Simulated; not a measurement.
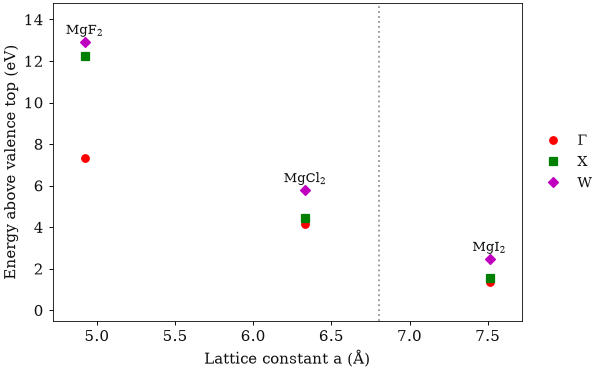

Lowest conduction level at each named k point, counted from the valence-band top at X, for four fluorite-type crystals against the lattice constant, each in a cell relaxed with r2SCAN. All by the program with r2SCAN, without spin-orbit coupling, no moments; potentials: built-in PAW set.

| compound | a (Å) | k mesh | Γ (eV) | X (eV) | W (eV) |
| --- | --- | --- | --- | --- | --- |
| MgF$_{2}$ | 4.923 | 10×10×10 | 7.34 | 12.22 | 12.93 |
| MgCl$_{2}$ | 6.333 | 8×8×8 | 4.16 | 4.42 | 5.81 |
| MgI$_{2}$ | 7.511 | 6×6×6 | 1.34 | 1.54 | 2.47 |

MgBr$_{2}$ (a = 6.803 Å, dotted line) is left out. Estimate its value at Γ.

Answer. A straight line through the other values at Γ gives 3.01 eV. The run gives 2.59 eV at Γ, 3.13 eV at X and 4.31 eV at W, so the line misses by 0.42 eV: a straight line in the lattice constant doesn't capture this level.

With the valence top at X, which of these have their lowest conduction level there too?

Answer. Not one of them; MgF$_{2}$ has it at Γ, MgCl$_{2}$ has it at Γ, MgBr$_{2}$ has it at Γ and MgI$_{2}$ has it at Γ.

The PAW data sets were made with another functional. LDA, GGA and most meta-GGA functionals understate gaps. Spin-orbit coupling is left out, which matters for I and Br. The usual form of MgF2 is rutile. The usual form of MgCl2 is layered (CdCl2-type). The usual form of MgBr2 is the layered CdI2 type. The usual form of MgI2 is the layered CdI2 type.

Timing: 4 timed runs behind this (r2SCAN single point; inputs of 3 atoms) took 1.3 to 4.1 s of wall time each, on 2 to 4 threads of Arm Neoverse V1 or Arm Neoverse V2. Launch command of the longest: `dft run input.yaml --threads 2 --pin off --max-ram 2211MiB --backend cpu --events-out ev --progress --plain --runs-dir out`. The hosts were shared, and the program was a development build.
